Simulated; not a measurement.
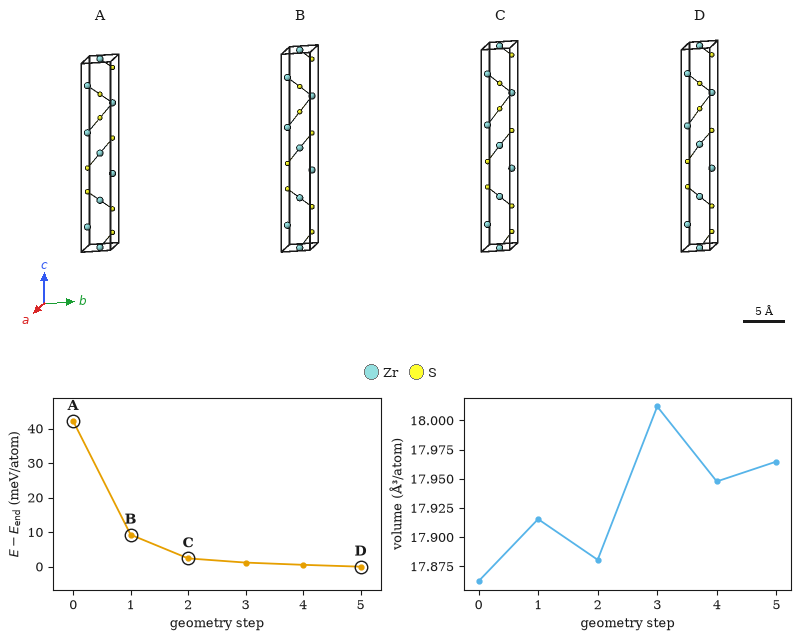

Frames of a relaxation of crystalline ZrS (a generated structure, set up in P-3m1), marked on the history of the run. A ball-and-stick model of the cell of the calculation (origin shifted), seen slightly off an axis.

Case: stacking ABCBABAC.

The calculation used DFT PBE, scalar-relativistic, plane waves, PAW.

Input file:
```yaml
crystal:
  lattice:
    - [3.707864117, 0.0, 0.0]
    - [-1.8539320585, 3.2111045191, 0.0]
    - [0.0, 0.0, 24.0037330015]
  atoms:
    - { symbol: Zr, position: [0.0, 0.0, 0.0] }
    - { symbol: S, position: [0.6666666667, 0.3333333333, 0.0625] }
    - { symbol: Zr, position: [0.3333333333, 0.6666666667, 0.125] }
    - { symbol: S, position: [0.0, 0.0, 0.1875] }
    - { symbol: Zr, position: [0.6666666667, 0.3333333333, 0.25] }
    - { symbol: S, position: [0.0, 0.0, 0.3125] }
    - { symbol: Zr, position: [0.3333333333, 0.6666666667, 0.375] }
    - { symbol: S, position: [0.6666666667, 0.3333333333, 0.4375] }
    - { symbol: Zr, position: [0.0, 0.0, 0.5] }
    - { symbol: S, position: [0.6666666667, 0.3333333333, 0.5625] }
    - { symbol: Zr, position: [0.3333333333, 0.6666666667, 0.625] }
    - { symbol: S, position: [0.6666666667, 0.3333333333, 0.6875] }
    - { symbol: Zr, position: [0.0, 0.0, 0.75] }
    - { symbol: S, position: [0.3333333333, 0.6666666667, 0.8125] }
    - { symbol: Zr, position: [0.6666666667, 0.3333333333, 0.875] }
    - { symbol: S, position: [0.3333333333, 0.6666666667, 0.9375] }
basis:
  ecutwfc: 420
kpoints:
  mp_grid: { grid: [12, 12, 2] }
hamiltonian:
  xc: pbe
scf:
  occupations: { method: gaussian, width: 0.1 }
output:
  forces: true
  stress: true
  eigenvalues: true
  populations: true
relax:
  adjacent_minimum: "off"
  f_tol: 0.01
  max_steps: 45
  cell: { stress_tol: 0.05 }
```

Launched with:
```bash
dft run input.yaml --threads 1 --pin off --max-ram 2560MiB --backend cpu --events-out ev --progress --plain --runs-dir out
```

> Describe the path.

The run was cut off at its time limit before it had confirmed the relaxation, so the last structure need not be the relaxed one. After 5 geometry steps the energy has fallen by 42.2 meV per atom. Largest force component: 0.52 eV/Å at the start, 0.13 eV/Å at the end. The pressure goes from 0.57 to 0.27 GPa. The largest moves relative to the cell, 0.24 Å, are those of Zr1 and Zr3. Zr1 goes along +c. By element the largest moves are Zr 0.24 Å, S 0.06 Å. The volume changes by +0.6 %, with a = b 3.708 → 3.590 Å (−3.2 %), c 24.004 → 25.756 Å (+7.3 %). Among the contacts that change: Zr1–Zr3 3.686 → 3.438 Å, S2–Zr3 2.614 → 2.485 Å, Zr1–S16 2.614 → 2.737 Å, S10–Zr11 2.614 → 2.680 Å. Among the angles between lasting bonds that change: S4–Zr3–S4 90.3° → 81.9°, Zr3–S4–Zr3 90.3° → 81.9°, S2–Zr3–S4 180.0° → 172.7°. The space group stays P-3m1 (No. 164). Cost: 17 min on 1 thread of Intel(R) Xeon(R) Processor @ 2.50GHz (Skylake/Cascade Lake) (shared host), peak memory 0.97 GiB. From step 0 to 1: Zr atoms move most (0.07 Å), volume +0.3 %, energy −32.9 meV per atom. From step 1 to 2: S atoms move most (0.05 Å), volume −0.2 %, energy −6.9 meV per atom. From step 2 to 5: Zr atoms move most (0.12 Å), volume +0.5 %, energy −2.4 meV per atom.

```
step  E − E(0), meV/atom  largest force component, eV/Å  pressure, GPa  volume, Å³/atom
   0                0.00                         0.5203           0.57           17.862
   1              -32.92                         0.4189           0.03           17.916
   2              -39.78                         0.2542           0.35           17.881
   3              -41.00                         0.1860          -0.48           18.012
   4              -41.65                         0.1077           0.11           17.948
   5              -42.18                         0.1298           0.27           17.965
```
